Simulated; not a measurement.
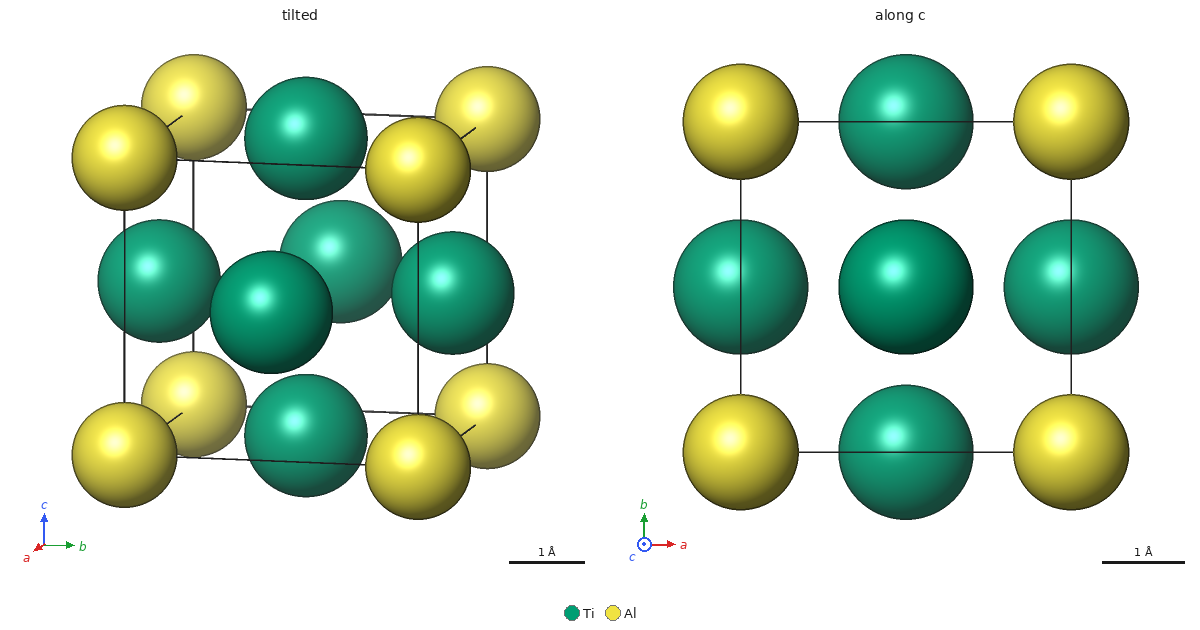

Drawn in the spheres-only manner and seen slightly off an axis and along the c axis. One conventional unit cell is framed, with atoms on its boundary repeated.

Ti₃Al, Cu₃Au (L1₂) type, space group Pm-3m (No. 221), a = 4.051 Å, b = 4.051 Å, c = 4.051 Å, α = 90.00°, β = 90.00°, γ = 90.00°. The structure comes from a random cell made by a generator, so it need not be a real form of the compound. Earlier steps of the study may have refined or changed the cell and positions. It was run through an electronic-structure code as a DFT input.

This one geometry was computed with an electronic-structure code (DFT, plane waves, PAW) at three levels of theory: r2SCAN, LDA and PBE.

> Which level gives the highest pressure at this volume, and what does that say about its equilibrium volume?

Highest: PBE (0.0 GPa), which points to the largest equilibrium volume. Lowest, with the smallest volume: LDA (-7.9 GPa). Levels within 0.5 GPa of each other can't be told apart.

> How does the band gap change with the level of theory?

All levels give a metal.

> Collect the results in a table.

| level | cutoff (eV) | k-mesh of the run's cell | gap (eV) | pressure (GPa) |
| --- | --- | --- | --- | --- |
| r2SCAN | 500 | 12×12×12 | metal | -0.9 |
| LDA | 420 | 12×12×12 | metal | -7.9 |
| PBE | 420 | 12×12×12 | metal | 0.0 |

Gaps are taken on the k-mesh, the band path or extra points of each run.

Wall times with 4 atoms in the input: LDA single point, 19 s; PBE single point, 21 s; r2SCAN single point, 28 s. They ran on one thread of Intel Xeon Platinum 8559C (Emerald Rapids). Launch command: `dft run input.yaml --threads 1 --pin off --max-ram 2560MiB --backend cpu --events-out ev --progress --plain --runs-dir out`. The times give a sense of scale, and aren't a controlled comparison. The hosts were shared, and the program was a development build.
